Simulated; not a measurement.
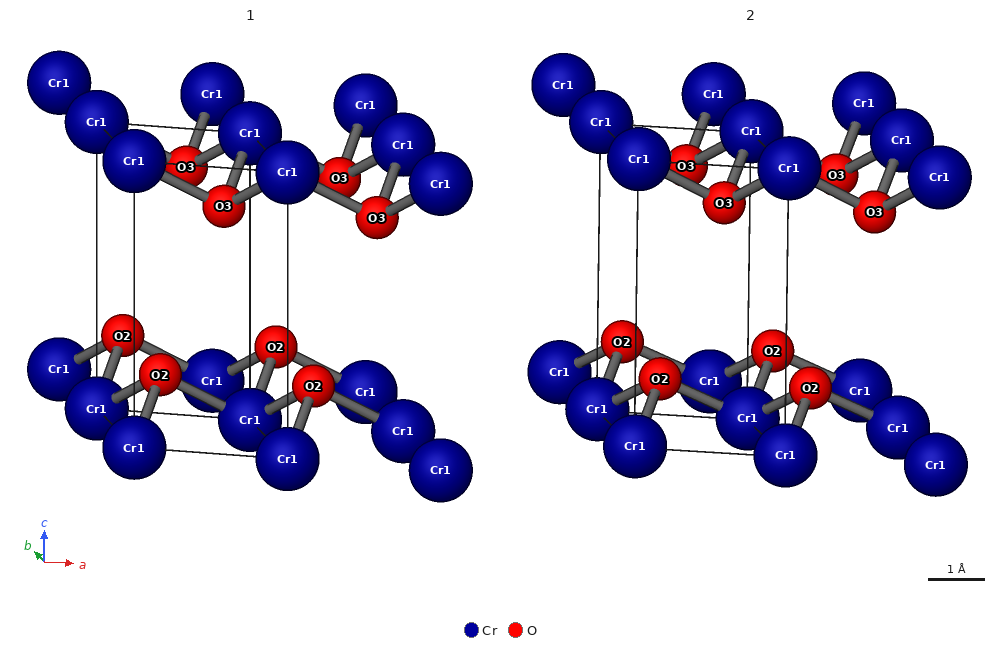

Two geometries of a crystal of CrO$_{2}$ (built on the CdI2 type): one is the relaxed structure, the other was perturbed away from it. The picture is a ball-and-stick view of the cell of the calculation, repeated 2 × 2 × 1 with one cell outlined, seen slightly off an axis.

Level of theory: DFT PBE, scalar-relativistic, plane waves, PAW. (plane-wave cutoff 420 eV; k-point mesh 14 × 14 × 6; occupations gaussian; smearing width 0.05 eV; collinear spin)

**Which one is perturbed?**

Structure 2 is the perturbed one. The cell is strained by +1.7 % along [1 −2 2], −1.1 % roughly along [1 3 1], −2.6 % roughly along [3 1 −1] (volume −2.0 %) and atoms are displaced by up to 0.07 Å (root mean square over those that move 0.05 Å) relative to the cell: Cr1 0.03 Å along [1 0 1], O2 0.07 Å along [0 −1 −1]. No relaxation follows. Near-neighbour distances before and after: Cr–O 1.921 → 1.835 to 1.980 Å. The space group (tolerance 0.01 Å) goes from P-3m1 (No. 164) to P1 (No. 1). It costs 53.6 meV per atom. The pressure goes from 0.0 to 12.0 GPa. The principal stresses (compression positive) are 17.0 GPa roughly along [3 0 −1], 16.2 GPa roughly along [2 3 1], 2.7 GPa along [1 −1 1]. The largest force is 1.9 eV/Å, on O2, along [−1 2 2]. The forces mostly point back along the displacements (cosine −0.96). The absolute magnetisation per cell goes from 2.25 to 2.18 μB (net moment 2.00 and 2.00 μB). It is metallic before and after.

Limits of the set-up: without a dispersion correction the spacing of layers or molecules that only dispersion holds together is unreliable.

Wall-clock times with 3 atoms in the input: PBE cell relaxation, 16 s; PBE single point, 71 s. They ran on 2 threads of Arm Neoverse V1. Launch command: `dft run input.yaml --threads 2 --pin off --max-ram 2662MiB --backend cpu --events-out ev --progress --plain --runs-dir out`. Each time covers all that its run computed. The hosts were shared with other jobs. The program was a development build.
